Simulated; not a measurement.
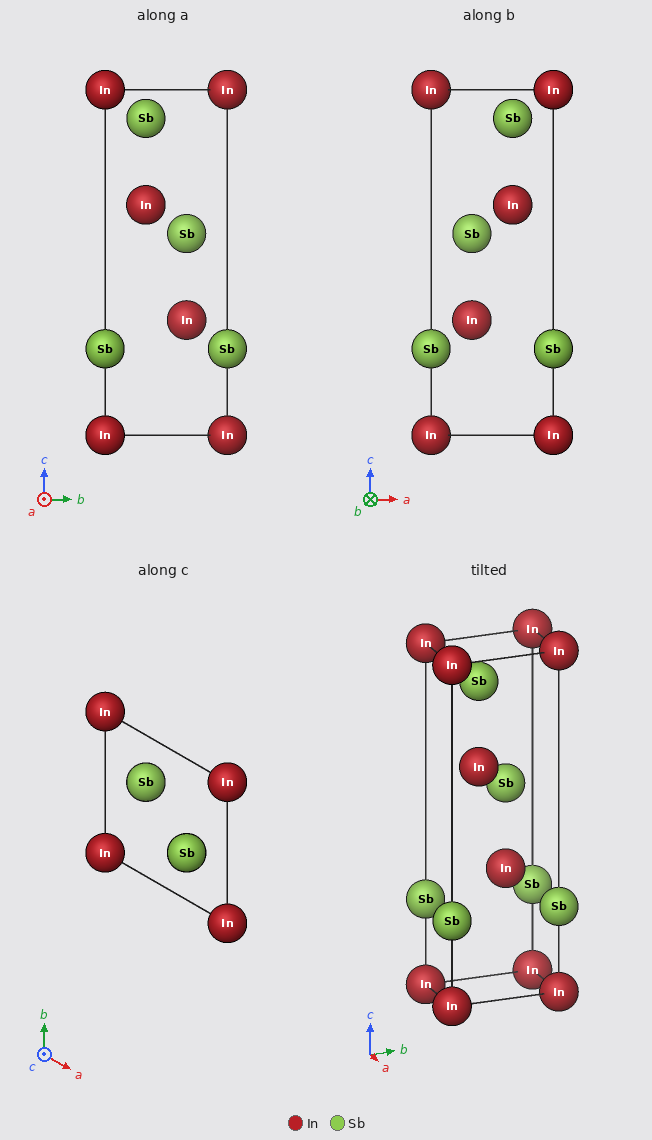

The crystal in a spheres-only representation, seen along the a axis, along the b axis, along the c axis and slightly off an axis. The edges of the unit cell are marked.

Lattice parameters: a = 4.6931 Å, b = 4.6931 Å, c = 11.4862 Å, α = 90.000°, β = 90.000°, γ = 120.000°.

### Transcribe the picture into a CIF in P1 with every atom of the cell.

```cif
data_structure
_symmetry_space_group_name_H-M 'P 1'
_symmetry_Int_Tables_number 1
_cell_length_a 4.6931
_cell_length_b 4.6931
_cell_length_c 11.4862
_cell_angle_alpha 90.000
_cell_angle_beta 90.000
_cell_angle_gamma 120.000
_cell_volume 219.09
loop_
_atom_site_label
_atom_site_type_symbol
_atom_site_fract_x
_atom_site_fract_y
_atom_site_fract_z
_atom_site_occupancy
In1 In 0.0000 0.0000 0.0000 1
Sb1 Sb 0.0000 0.0000 0.2502 1
In2 In 0.3333 0.6667 0.3333 1
Sb2 Sb 0.3333 0.6667 0.5835 1
In3 In 0.6667 0.3333 0.6667 1
Sb3 Sb 0.6667 0.3333 0.9169 1
```

The structure comes from a structure type filled with these elements by a generator (whether the compound takes this form wasn't checked). The geometry was optimised with DFT PBE, scalar-relativistic, plane waves, PAW.

A run of the PBE cell relaxation behind this (6 atoms in its input) took 4.9 min (wall time) on one thread of Arm Neoverse V1, with a peak memory of 0.78 GiB. The command was `dft run input.yaml --threads 1 --pin off --max-ram 2560MiB --backend cpu --events-out ev --progress --plain --runs-dir out`. The host was shared with other jobs. The program was a development build.
